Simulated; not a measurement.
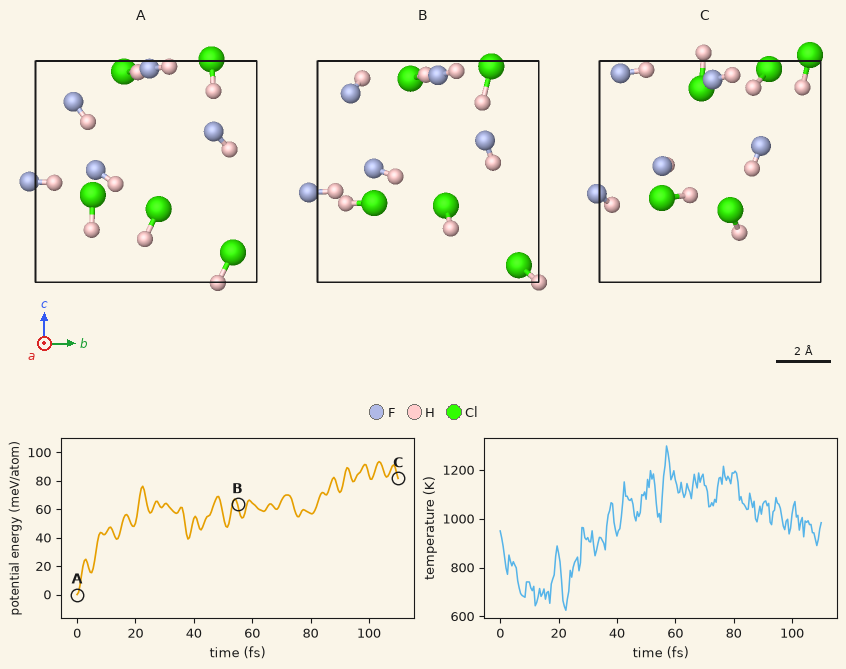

First-principles dynamics of a periodic cell with 5 HF + 5 HCl at 0.849 g/cm³, 110 fs long. Frames (A at 0 fs, B at 55 fs, C at 110 fs) and the history of the run. The picture is a ball-and-stick view of the simulation cell, seen along the a axis. Atoms that leave the cell re-enter on the other side.

Theory: DFT PBE, scalar-relativistic, plane waves, PAW. Set-up: plane-wave cutoff 420 eV; k-point mesh 1 × 1 × 1; Fermi-Dirac smearing 0.02 eV; low-accuracy preset; Langevin thermostat (NVT); set temperature 1000 K; time step 0.5 fs; friction 0.02 per fs.

What happens in this trajectory?

The mean temperature in the second half is 1077 K (standard deviation 85 K). The potential energy still changes at the end, so equilibrium isn't shown. The potential energy in the second half lies on average 71.9 meV per atom above the first frame. Root-mean-square distances from the starting positions over the second half, with the common drift of all atoms taken out: H 1.16 Å, F 0.68 Å, Cl 0.62 Å. The heavy atoms stay within a fraction of a molecule's size of their starting places, while the hydrogen atoms travel further, as molecules turn; so short a run doesn't tell a liquid from a solid.

Limits of the set-up: the program's low-accuracy preset was used; the periodic images lie only 8.2 Å apart, so the values are limited by the cell's size.

Cost: 7.9 min on 1 thread of Arm Neoverse V2, with other jobs on the host, peak memory 0.56 GiB.
